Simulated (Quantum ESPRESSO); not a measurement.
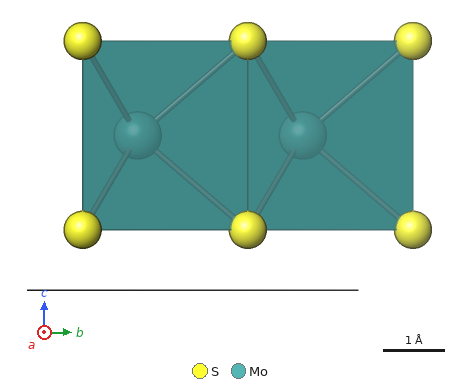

A free-standing layer of MoS2 (a generated structure, set up in Amm2), before the relaxation. Style: polyhedral. Shown: the 2 × 2 repeat of the cell, outlined in the plane, without the vacuum, along the a axis.

The run lets the atoms move in a fixed cell.

The calculation used Quantum ESPRESSO, Kohn-Sham DFT of a periodic cell, LDA, PseudoDojo 0.4.1 SR LDA standard.

The input:
```
&CONTROL
  calculation = 'relax'
  prefix = 'pwscf'
  outdir = './tmp'
  pseudo_dir = './pseudo'
  tprnfor = .true.
  disk_io = 'low'
  nstep = 40
  forc_conv_thr = 0.0004
  etot_conv_thr = 1d-05
/
&SYSTEM
  ibrav = 0
  nat = 3
  ntyp = 2
  ecutwfc = 80
  nbnd = 20
  occupations = 'smearing'
  smearing = 'gaussian'
  degauss = 0.00146997
/
&ELECTRONS
  conv_thr = 6d-10
  electron_maxstep = 120
  mixing_beta = 0.5
/
&IONS
  ion_dynamics = 'bfgs'
/
ATOMIC_SPECIES
S     32.0600 S.upf
Mo    95.9500 Mo.upf
CELL_PARAMETERS angstrom
   3.2874400000    0.0000000000    0.0000000000
  -1.6437200000    2.7375063014    0.0000000000
   0.0000000000    0.0000000000   21.1300000000
ATOMIC_POSITIONS crystal
S      0.6666666667    0.3333333333    0.4259346900
Mo     0.3333333333    0.6666666667    0.5000000000
S      0.6666666667    0.3333333333    0.5740653100
K_POINTS automatic
10 10 1 0 0 0
```

Launched with:
```bash
OMP_NUM_THREADS=1 pw.x -in pw.in > pw.out
```

Q: Where does the relaxation end?

A: After 4 geometry steps the energy has fallen by 42.6 meV per cell of the calculation. Largest force component: 0.86 eV/Å at the start, 0.0043 eV/Å at the end. The largest moves relative to the structure's centre, 0.047 Å, are those of S atoms. By element the largest moves are S 0.047 Å, Mo 0.009 Å. The cell stays as it was. Among the contacts that change: Mo–S 2.446 → 2.411 Å, Mo–S 2.404 → 2.384 Å. Bond angles that change, for instance: S–Mo–S 81.2° → 79.1°. The run took 22 min on 1 thread of AMD EPYC 7571, on a shared host, peak memory 0.3 GiB.

Quantum ESPRESSO was version 7.5.
